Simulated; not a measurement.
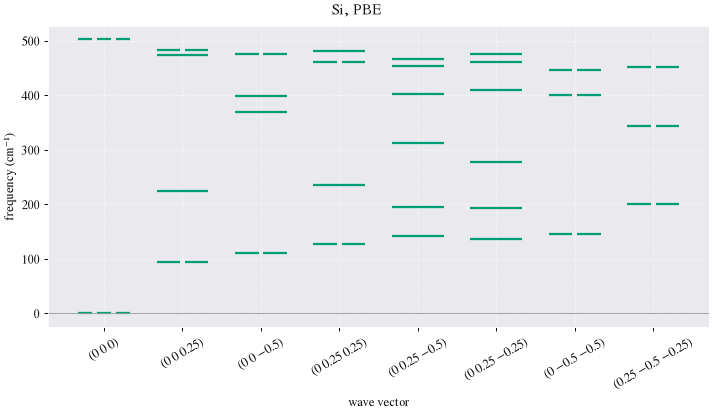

Method: harmonic phonon frequencies at the irreducible points of a q mesh with atoms at rest in the given cell, q in fractions of the reciprocal cell vectors, no long-range term at q = 0, imaginary frequencies are negative, the first points where there are many; plane waves with PAW datasets. Level: PBE, no spin polarisation.

```json
{"setting": "wave cutoff", "value": "420 eV"}
{"setting": "k mesh", "value": "8×8×8"}
{"setting": "occupations", "value": "fixed"}
{"setting": "pressure", "value": "0 GPa"}
{"setting": "phonon method", "value": "linear response"}
{"setting": "q mesh", "value": "4×4×4"}
```

The given structure:
```xyz
2
Lattice="0.0000 2.7351 2.7351 2.7351 0.0000 2.7351 2.7351 2.7351 0.0000" Properties=species:S:1:pos:R:3 pbc="T T T"
Si    1.3675    1.3675    1.3675
Si    0.0000    0.0000    0.0000
```

Figure. Phonon frequencies at several wave vectors (in fractions of the reciprocal vectors of the given cell) for Si, space group Fd-3m (No. 227). Imaginary frequencies are drawn as negative.

No frequency is imaginary, so the structure is stable to these displacements at the wave vectors computed. The highest mode among the wave vectors computed lies at 502.9 cm⁻¹, at (0 0 0).

Limits of the calculation: a crossing between the sampled k points may be missed; response not fully shown to be converged on the k mesh.

The PBE phonon run behind this took 81 s of wall time on one thread of Arm Neoverse V1, with a peak memory of 0.63 GiB. The command was `dft run input.yaml --threads 1 --pin off --max-ram 2560MiB --backend cpu --events-out ev --progress --plain --runs-dir out`. The host was shared with other jobs. The program was a development build.
